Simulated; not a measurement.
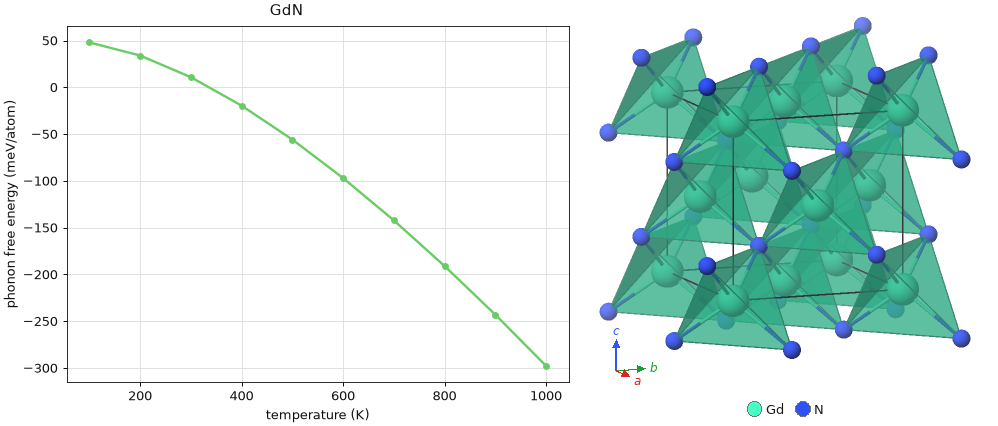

The plot gives the computed phonon free energy against temperature for GdN, space group F-43m (No. 216) (cell built by us, not taken from a database). The conventional cell is drawn beside the plot.

Structure:
```cif
data_structure
_symmetry_space_group_name_H-M 'P 1'
_symmetry_Int_Tables_number 1
_cell_length_a 3.7289
_cell_length_b 3.7289
_cell_length_c 3.7289
_cell_angle_alpha 60.000
_cell_angle_beta 60.000
_cell_angle_gamma 60.000
_cell_volume 36.66
loop_
_atom_site_label
_atom_site_type_symbol
_atom_site_fract_x
_atom_site_fract_y
_atom_site_fract_z
_atom_site_occupancy
Gd1 Gd 0.00000 0.00000 0.00000 1
N1 N 0.25000 0.25000 0.25000 1
```

Calculation: plane-wave density functional theory, PAW datasets, Gaussian smearing 0.05 eV: harmonic lattice thermodynamics at fixed volume from displacements in the supercell given; kB is Boltzmann's constant. Level: PBEsol, collinear spin. The state reached is ferromagnetic.

- PAW set: soft_2
- wave cutoff: 420 eV
- symmetry use: detected
- k mesh of unit cell: 8×8×8
- supercell: (2, 2, 2)

From this curve and the settings, what does the calculation give for the phonon entropy and phonon heat capacity at the same points?

The phonon entropy rises from 1.017 kB/atom at temperature 100 K to 6.508 kB/atom at 1000 K. The phonon heat capacity rises from 1.300 kB/atom at temperature 100 K to 2.947 kB/atom at 1000 K.

```
temperature (K)  phonon entropy (kB/atom)  phonon heat capacity (kB/atom)
            100                     1.017                           1.300
            200                     2.195                           2.116
            300                     3.139                           2.513
            400                     3.891                           2.702
            500                     4.505                           2.801
            600                     5.022                           2.858
            700                     5.465                           2.894
            800                     5.853                           2.918
            900                     6.198                           2.935
           1000                     6.508                           2.947
```

Time and hardware: the PBEsol phonon run behind this took 36 s of wall time on 4 threads of AMD EPYC 9R45 (Zen 5), with a peak memory of 2.2 GiB. The command was `dft run input.yaml --threads 4 --pin off --max-ram 8192MiB --backend cpu --events-out ev --progress --plain --runs-dir out`. The host was shared, so the time is rough. The program was a development build.
